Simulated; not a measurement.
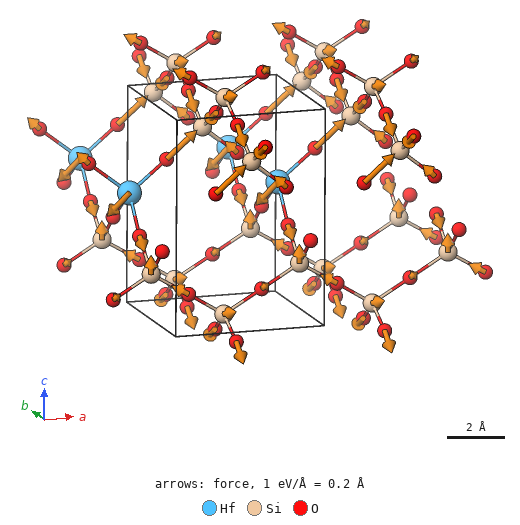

Starting geometry of a crystal of HfSi$_{3}$O$_{8}$ (a generated structure, set up in P1) (coarse preliminary run) with the computed forces as orange arrows. The picture is a ball-and-stick view of the cell of the calculation, repeated 2 × 2 × 1 with one cell outlined, seen slightly off an axis.

The calculation used an electronic-structure code, DFT PBE, scalar-relativistic, plane waves, PAW.

The input:
```yaml
crystal:
  lattice:
    - [5.4995446556, -0.0103912935, 0.0051825032]
    - [-0.0103912935, 5.6427266131, -0.049190978]
    - [0.0075233664, -0.0714098451, 7.8834192989]
  atoms:
    - { symbol: Hf, position: [0.0105173843, -0.0133990247, 0.5056339963] }
    - { symbol: Si, position: [0.5040195019, -0.0025965529, 0.7838399619] }
    - { symbol: Si, position: [0.9974683307, 0.4980810102, 0.2093764795] }
    - { symbol: Si, position: [0.4936775372, 0.513973379, -0.0025244326] }
    - { symbol: O, position: [0.7391530253, -0.000665756, 0.6529779278] }
    - { symbol: O, position: [0.2535268771, 0.5058380303, 0.1020890307] }
    - { symbol: O, position: [0.263266645, -0.0016397022, 0.6465769215] }
    - { symbol: O, position: [0.7426503184, 0.4979433282, 0.1040247183] }
    - { symbol: O, position: [-0.0042073643, 0.2710260496, 0.3496047503] }
    - { symbol: O, position: [0.509949152, 0.7397337993, 0.8906919879] }
    - { symbol: O, position: [-0.0028753816, 0.7365050303, 0.3469435809] }
    - { symbol: O, position: [0.4928539741, 0.2552004088, 0.9107650773] }
basis:
  ecutwfc: 420
kpoints:
  mp_grid: { grid: [4, 4, 2] }
hamiltonian:
  xc: pbe
scf:
  occupations: { method: gaussian, width: 0.1 }
  lower_state_search: "off"
output:
  forces: true
  stress: true
  eigenvalues: true
relax:
  adjacent_minimum: "off"
  f_tol: 0.025
  max_steps: 60
  cell: { stress_tol: 0.25 }
```

Launched with:
```bash
dft run input.yaml --threads 1 --pin off --max-ram 2560MiB --backend cpu --events-out ev --progress --plain --runs-dir out
```

Question: What follows when this structure is relaxed?

Answer: It isn't relaxed: the largest force vector, on O7, is 7.60 eV/Å. The final displacements have little in common with the starting forces (cosine between the two patterns 0.16). The energy falls by 1.891 eV per cell of the calculation in 15 accepted moves (19 points after the start). Largest force component: 5.7 eV/Å at the start, 0.006 eV/Å at the end. The pressure goes from 0.43 to 0.02 GPa. The line search rejected the trial steps at points 12, 14 of the run, counted from 0. The SCF was repeated twice at an unchanged geometry on a basis and grid sized afresh for the cell, which shifted the energy by 32.0 meV per cell of the calculation at most. The atom that moves furthest relative to the cell is O7 (0.67 Å along [3 −1 −2]). Largest moves by element: O 0.67 Å, Si 0.25 Å, Hf 0.20 Å. The volume changes by −10.3 %, with a 5.500 → 5.369 Å (−2.4 %), b 5.643 → 5.375 Å (−4.7 %), c 7.884 → 7.606 Å (−3.5 %), α 91.0° → 90.0°, β 89.9° → 90.0°, γ 90.2° → 89.0°. Near-neighbour distances that change, for instance: Hf1–O7 1.782 → 1.941 Å, Si2–O12 1.752 → 1.631 Å, Hf1–O9 2.041 → 1.942 Å, Si3–O11 1.713 → 1.624 Å. Bond angles that change, for instance: Hf1–O5–Si2 177.3° → 140.8°, Hf1–O11–Si3 176.4° → 141.1°, Hf1–O7–Si2 177.6° → 143.5°. The space group, which depends on the tolerance, stays P1 (No. 1).

Run time: the PBE cell relaxation behind this (12 atoms in its input) took 4.1 min on one thread of Intel Xeon 6975P-C (Granite Rapids), with a peak memory of 0.58 GiB. The host was shared, so the time is rough. The program was a development build.
